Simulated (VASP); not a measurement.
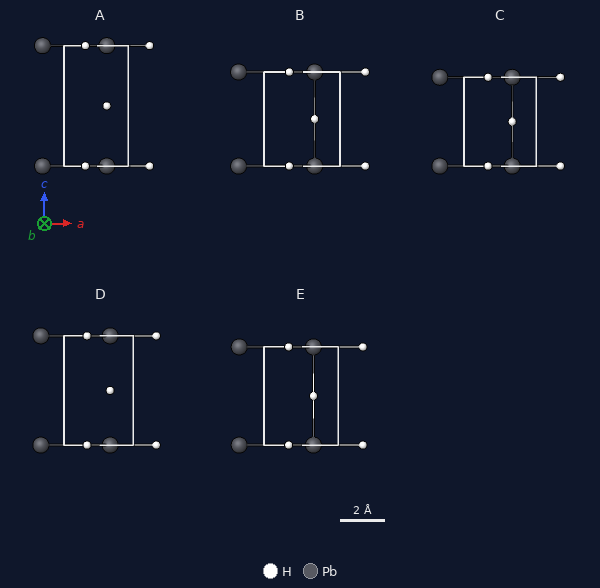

5 geometries from one relaxation of a crystal of H$_{2}$Pb (a generated structure, set up in P-6m2), in shuffled order. The picture is a ball-and-stick view of the cell of the calculation, seen along the b axis.

The run lets cell and atoms move.

These are results of Kohn-Sham DFT of a periodic cell, TPSS, VASP PAW PBE potentials, recommended (VASP 6.6.1), not measurements. Settings: plane-wave cutoff 600 eV; k-point mesh 9 × 9 × 5; occupations gaussian; smearing width 0.05 eV; no spin polarisation.

**Put them in the order of the run, from the start to the converged end.**

A, D, E, B, C. They are steps 0, 1, 2, 5, 16, at +1.565 eV per cell of the calculation, +0.575 eV per cell of the calculation, +0.153 eV per cell of the calculation, +0.104 eV per cell of the calculation relative to the last. The atoms keep their places relative to the cell (all moves are under 0.005 Å). The drawn cell changes as follows: a = b 3.427 → 3.858 Å (+12.6 %), c 5.557 → 4.100 Å (−26.2 %); the volume changes by −6.5 %. Some distances before and after: H–Pb 2.779 → 2.050 Å, H–Pb 1.979 → 2.227 Å. New near contacts form: H–Pb (2.78 → 2.05 Å). The space group stays P-6m2 (No. 187). After 16 geometry steps the energy has fallen by 1.565 eV per cell of the calculation. All forces vanish by symmetry, so only the cell relaxes. The pressure goes from 3.67 to 0.00 GPa.

Timing: the TPSS cell relaxation behind this (3 atoms in its input) took 12 min on one MPI rank of Intel Xeon 6975P-C (Granite Rapids). Command: `mpirun -np 1 vasp_std > vasp.out`. The host was shared, so the time is rough.
